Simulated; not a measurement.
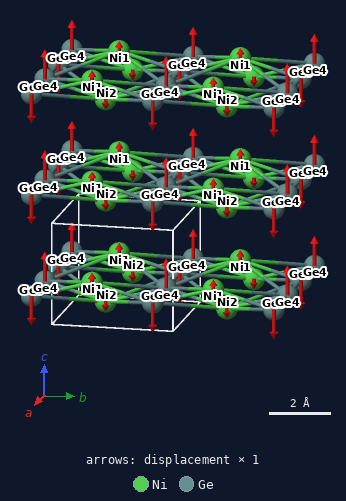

This is a relaxation of solid NiGe (built on the random type) (coarse preliminary run). The starting structure is drawn; red arrows show the displacements (the part carried along by the change of the cell is left out), at their true length.

A ball-and-stick model of the cell of the calculation, repeated 2 × 2 × 3 with one cell outlined, seen slightly off an axis.

Case: random cell with space group Pmma (No. 51).

All numbers below come from DFT PBE, scalar-relativistic, plane waves, PAW.

The input:
```yaml
crystal:
  lattice:
    - [3.9656635492, 0.0, 0.0]
    - [0.0, 4.0826320951, 0.0]
    - [0.0, 0.0, 3.426491142]
  atoms:
    - { symbol: Ni, position: [0.75, 0.5, 0.6666666667], spin: 2.0 }
    - { symbol: Ni, position: [0.25, 0.5, 0.3333333333], spin: 2.0 }
    - { symbol: Ge, position: [0.75, 0.0, 0.5] }
    - { symbol: Ge, position: [0.25, 0.0, 0.5] }
basis:
  ecutwfc: 420
kpoints:
  mp_grid: { grid: [4, 4, 6] }
hamiltonian:
  xc: pbe
scf:
  occupations: { method: gaussian, width: 0.1 }
  lower_state_search: "off"
output:
  forces: true
  stress: true
  eigenvalues: true
  populations: true
magnetization:
  spin_polarized: true
relax:
  adjacent_minimum: "off"
  f_tol: 0.04
  max_steps: 70
  cell: { stress_tol: 0.4 }
```

Run as
```bash
dft run input.yaml --threads 1 --pin off --max-ram 2560MiB --backend cpu --events-out ev --progress --plain --runs-dir out
```

Atoms of which element are displaced furthest, and by how much?

Germanium: up to 1.01 Å, against 0.34 Å for nickel.

What happened in the run?

The energy falls by 6.917 eV per cell of the calculation in 18 accepted moves (20 points after the start). Largest force component: 2.6 eV/Å at the start, 0.00042 eV/Å at the end. Pressure: 55.35 GPa at the start and 0.03 GPa at the end. The SCF was repeated twice at an unchanged geometry on a basis and grid sized afresh for the cell, which shifted the energy by 26.2 meV per cell of the calculation at most. The largest moves relative to the cell, 1.01 Å, are those of Ge3 and Ge4. Ge3 goes along −c. Largest moves by element: Ge 1.01 Å, Ni 0.34 Å. The volume changes by −5.2 %, with a 3.966 → 4.144 Å (+4.5 %), b 4.083 → 3.126 Å (−23.4 %), c 3.426 → 4.059 Å (+18.5 %). Near-neighbour distances that change, for instance: Ge3–Ge4 3.959 → 2.901 Å, Ni1–Ge3 3.510 → 2.561 Å, Ge3–Ge4 (another image) 1.983 → 2.900 Å, Ni1–Ni2 2.288 → 2.901 Å. Among the angles between lasting bonds that change: Ge3–Ni1–Ge3 148.7° → 75.2°, Ge4–Ni1–Ge4 157.3° → 180.0°, Ge4–Ni1–Ge4 86.2° → 105.9°. The space group (tolerance 0.01 Å) goes from Pmma (No. 51) to Cmmm (No. 65). The program noted that the starting moments weren't kept.

Limits of the set-up: the k-point mesh may be coarse for a cell with partly filled bands.

Timing: the PBE cell relaxation behind this (4 atoms in its input) took 8.4 min on one thread (processor not recorded). The program was a development build.
